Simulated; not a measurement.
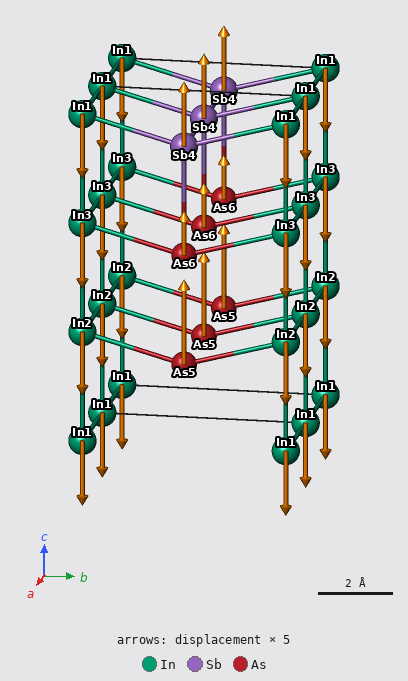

A relaxation of a crystal of In3SbAs2 (a generated structure, set up in Pmm2). The starting structure is drawn; orange arrows show the displacements (the part carried along by the change of the cell is left out), 5 times their true length.

A ball-and-stick model of the cell of the calculation, repeated 2 × 1 × 1 with one cell outlined, seen slightly off an axis.

Level of theory: DFT PBE, scalar-relativistic, plane waves, PAW.

Input
```yaml
crystal:
  lattice:
    - [2.94154168, 0.0, 0.0]
    - [0.0, 5.66138463, 0.0]
    - [0.0, 0.0, 9.26903085]
  atoms:
    - { symbol: In, position: [0.0, 0.0, 0.0] }
    - { symbol: In, position: [0.0, 0.0, 0.33333333] }
    - { symbol: In, position: [0.0, 0.0, 0.66666667] }
    - { symbol: Sb, position: [0.0, 0.5, 0.91666667] }
    - { symbol: As, position: [0.0, 0.5, 0.25] }
    - { symbol: As, position: [0.0, 0.5, 0.58333333] }
basis:
  ecutwfc: 420
kpoints:
  mp_grid: { grid: [12, 8, 4] }
hamiltonian:
  xc: pbe
scf:
  occupations: { method: gaussian, width: 0.1 }
output:
  forces: true
  stress: true
  eigenvalues: true
  write_density: true
  write_potential: true
  elf: true
  volumetric_format: npy
relax:
  adjacent_minimum: "off"
  f_tol: 0.01
  max_steps: 80
  cell: { stress_tol: 0.05 }
```

Command:
```bash
dft run input.yaml --threads 1 --pin off --max-ram 2560MiB --backend cpu --events-out ev --progress --plain --runs-dir out
```

> Describe the change and its energy.

Over 8 accepted moves (9 points after the start) the energy falls by 0.210 eV per cell of the calculation. The largest force component goes from 0.3 to 0.00047 eV/Å. Pressure: 0.48 GPa at the start and 0.00 GPa at the end. At 1 point the geometry stayed and the basis and grid were re-selected for the new cell (energy shift of 0.8 meV per cell of the calculation at most each time). The atom that moves furthest relative to the cell is As5 (0.48 Å along +c). By element the largest moves are As 0.48 Å, In 0.38 Å, Sb 0.37 Å. Cell: a 2.942 → 2.962 Å (+0.7 %), b 5.661 → 6.007 Å (+6.1 %), c 9.269 → 8.851 Å (−4.5 %). Volume +2.0 %. Among the contacts that change: As5–As6 3.090 → 2.723 Å, In2–In3 3.090 → 2.938 Å, In1–In2 3.090 → 2.957 Å, In2–As5 2.934 → 3.006 Å. Among the angles between lasting bonds that change: In1–Sb4–In1 149.5° → 180.0°, Sb4–In1–Sb4 149.5° → 180.0°, As6–In3–As6 149.5° → 175.9°. The space group (tolerance 0.01 Å) goes from Pmm2 (No. 25) to Pmmm (No. 47).

The PBE cell relaxation behind this (6 atoms in its input) took 16 min (wall time) on one thread of Intel Xeon at 2.7 GHz, with a peak memory of 0.86 GiB. The host was shared, so the time is rough. The program was a development build.
